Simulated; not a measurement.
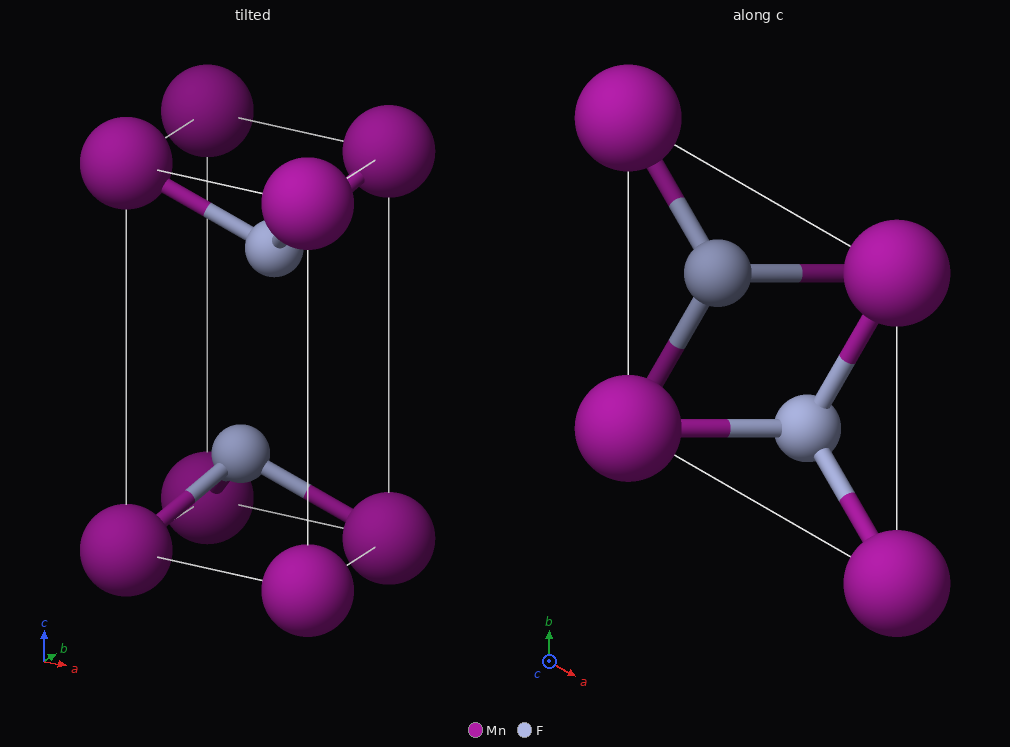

Ball-and-stick representation of a periodic structure, projected slightly off an axis and along the c axis. The edges of the conventional unit cell are marked.

MnF2, cadmium iodide (CdI₂, 1T) type, space group P-3m1 (No. 164), a = 3.374 Å, b = 3.374 Å, c = 4.958 Å, α = 90.00°, β = 90.00°, γ = 120.00°. Starting structure: a structure type filled with these elements by a generator (whether the compound takes this form wasn't checked). Earlier steps of the study, as a rule a relaxation of our own, may have changed the cell and positions, so they can lie some per cent off the listed ones. An electronic-structure calculation with the program was run on it.

This one geometry was computed with an electronic-structure code (DFT, plane waves, PAW) at five levels of theory: PBE+U with spin-orbit coupling (U_eff = 3.90 eV on Mn d), PBE+U (U_eff = 6.00 eV on Mn d), PBE+U (U_eff = 5.00 eV on Mn d), PBE+U (U_eff = 2.00 eV on Mn d) and HSE06.

Q: Which level gives the highest pressure at this volume, and what does that say about its equilibrium volume?

A: Highest: PBE+U (U_eff = 6.00 eV on Mn d) (0.8 GPa) and PBE+U (U_eff = 5.00 eV on Mn d) (0.4 GPa), which points to the largest equilibrium volume. Lowest, with the smallest volume: HSE06 (-3.3 GPa). Levels within 0.5 GPa of each other can't be told apart.

Q: How does the band gap change with the level of theory?

A: PBE+U (U_eff = 2.00 eV on Mn d): a gap of 2.61 eV on the k-mesh; PBE+U with spin-orbit coupling (U_eff = 3.90 eV on Mn d): a gap of 3.18 eV on the k-mesh; PBE+U (U_eff = 5.00 eV on Mn d): a gap of 3.46 eV on the k-mesh; PBE+U (U_eff = 6.00 eV on Mn d): a gap of 3.68 eV on the k-mesh; HSE06: a gap of 4.41 eV on the k-mesh.

Q: Collect the results in a table.

A:
| level | cutoff (eV) | k-mesh of the run's cell | gap (eV) | pressure (GPa) | absolute moment (μB/atom) |
| --- | --- | --- | --- | --- | --- |
| PBE+U with spin-orbit coupling (U_eff = 3.90 eV on Mn d) | 420 | 8×8×6 | 3.18 | 0.0 | 1.67 |
| PBE+U (U_eff = 6.00 eV on Mn d) | 420 | 8×8×6 | 3.68 | 0.8 | 1.67 |
| PBE+U (U_eff = 5.00 eV on Mn d) | 420 | 8×8×6 | 3.46 | 0.4 | 1.67 |
| PBE+U (U_eff = 2.00 eV on Mn d) | 420 | 8×8×6 | 2.61 | -0.8 | 1.67 |
| HSE06 | 420 | 6×6×4 | 4.41 | -3.3 | 1.67 |

Gaps are taken on the k-mesh, the band path or extra points of each run.

Run times: 5 timed runs behind this (inputs of 3 atoms) took 3.9 to 64 s of wall time each (median 4.5 s), on 2 threads of Arm Neoverse V1. Among them: PBE+U single point (3 runs), 3.9 to 4.5 s each; HSE06 single point, 55 s. Launch command: `dft run input.yaml --threads 2 --pin off --max-ram 2662MiB --backend cpu --events-out ev --progress --plain --runs-dir out`. This isn't a like-for-like benchmark. The hosts were shared with other jobs. The program was a development build.
